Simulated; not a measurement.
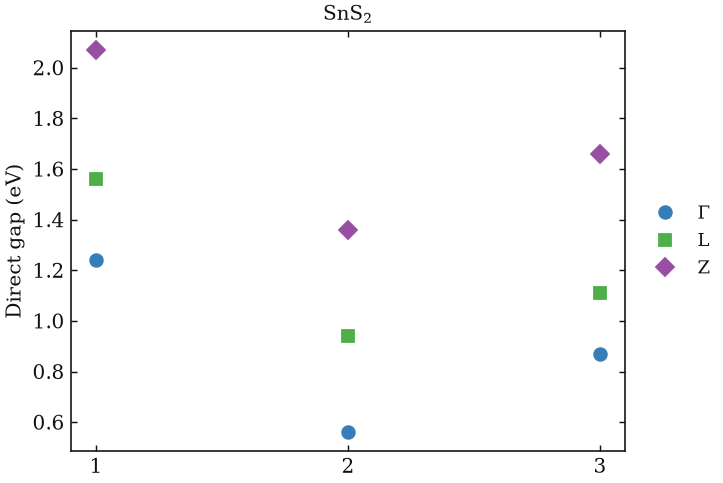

Direct gap at each named k point, by several methods on one cell of SnS$_{2}$, space group R3m (No. 160), 3 atoms in the primitive cell, relaxed with r2SCAN+rVV10, then under +3.62 % hydrostatic strain; a = 3.709 Å, c = 18.904 Å (hexagonal axes). All runs are without spin-orbit coupling and carry no moments. The names follow the standardised cell of this lattice; in reduced coordinates of the cell that was run, L is (0, 0, −0.5) and Z is (−0.5, −0.5, −0.5). The smallest gap is indirect or lies off these points.

Which column is which method? They are r2SCAN, HSE06 and PBE.

1 is HSE06; 2 is PBE; 3 is r2SCAN.

```csv
method,program,Γ (eV),L (eV),Z (eV)
PBE,unnamed code,0.56,0.94,1.36
r2SCAN,unnamed code,0.87,1.11,1.66
HSE06,unnamed code,1.24,1.56,2.07
```

Does HSE06 open these direct gaps by one amount over PBE?

The shifts are +0.68 eV at Γ, +0.62 eV at L and +0.71 eV at Z, and at points that aren't plotted +0.75 eV (F): over the named points that both runs hold, a spread of 0.13 eV on a mean of 0.69 eV, so one shift describes them only roughly.

Settings. PBE: built-in PAW set, 8×8×8 k mesh, 420 eV cutoff, Fermi-Dirac smearing of 0.02 eV. r2SCAN: built-in PAW set, 8×8×8 k mesh, 500 eV cutoff, fixed occupations. HSE06: built-in PAW set, 6×6×6 k mesh, 420 eV cutoff, fixed occupations.

Spin-orbit coupling is left out, which matters for Sn. The cell was built by a generator and needn't be a form met in nature. LDA, GGA and most meta-GGA functionals understate gaps. r2SCAN and HSE06: the PAW data sets were made with another functional. HSE06: the k mesh is thin for exact exchange. Over all k points computed the smallest gap is 0.16 eV in PBE, 0.46 eV in r2SCAN and 0.90 eV in HSE06, from the valence top at a point off the named ones to the conduction bottom at Γ. The names follow the standardised cell of this lattice; in reduced coordinates of the cell that was run, F is (−0.5, 0, −0.5).

Wall-clock times with 3 atoms in the input: PBE single point, 3.8 s; r2SCAN single point, 8.1 s; HSE06 single point, 2.3 min. They ran on 4 threads (processor not recorded). Launch command: `dft run input.yaml --threads 4 --pin off --max-ram 3686MiB --backend cpu --events-out ev --progress --plain --runs-dir out`. This isn't a like-for-like benchmark. The program was a development build.
